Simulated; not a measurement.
The compound is Te₂W (space group P6_3/mmc, No. 194), taken as coordinates from a relaxation with DFT, PBE-D3(BJ), plane waves, PAW; the starting structure was generated, so it need not be a known form of this composition.

```cif
data_structure
_symmetry_space_group_name_H-M 'P6_3/mmc'
_symmetry_Int_Tables_number 194
_cell_length_a 3.5010
_cell_length_b 3.5010
_cell_length_c 13.7290
_cell_angle_alpha 90.000
_cell_angle_beta 90.000
_cell_angle_gamma 120.000
_cell_volume 145.74
loop_
_atom_site_label
_atom_site_type_symbol
_atom_site_symmetry_multiplicity
_atom_site_Wyckoff_symbol
_atom_site_fract_x
_atom_site_fract_y
_atom_site_fract_z
_atom_site_occupancy
W1 W 2 c 0.33333 0.66667 0.25000 1
Te1 Te 4 f 0.66667 0.33333 0.38292 1
```

Describe the stacking along c, naming the columns A, B, C as they first turn up.

Te(A) – W(B) – Te(A) – Te(B) – W(A) – Te(B) (six layers in 13.73 Å).

Te layers alone: AABB, a sequence in which some neighbouring layers lie directly above each other.

W: two trigonal-prismatic sites (per hexagonal cell). Two of the four gaps between Te layers are empty, 3.21 Å wide.

Polytype symbol 2H, the symbol of a layered MX2 polytype (number of slabs in the repeat and lattice).

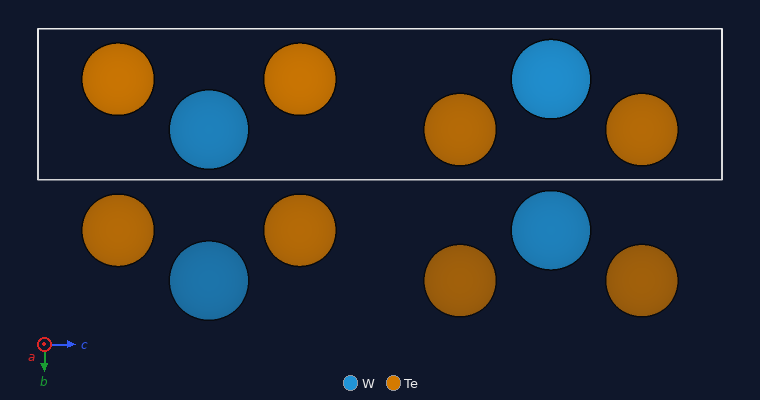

Projection along an edge of the hexagonal mesh, stacking direction c to the right. Every atom sits on one of the three columns of the mesh; call them A, B, C in the order in which they first turn up. The sequence starts with the first layer at or above the cell's origin.

The PBE-D3(BJ) relaxation behind this (6 atoms in its input) took 23 s (wall time) on 2 threads of AMD EPYC 7R13 (Zen 3), with a peak memory of 0.77 GiB. Command: `dft run input.yaml --threads 2 --pin off --max-ram 20275MiB --backend cpu --events-out ev --progress --plain --runs-dir out`. The host was shared, so the time is rough. The program was a development build.
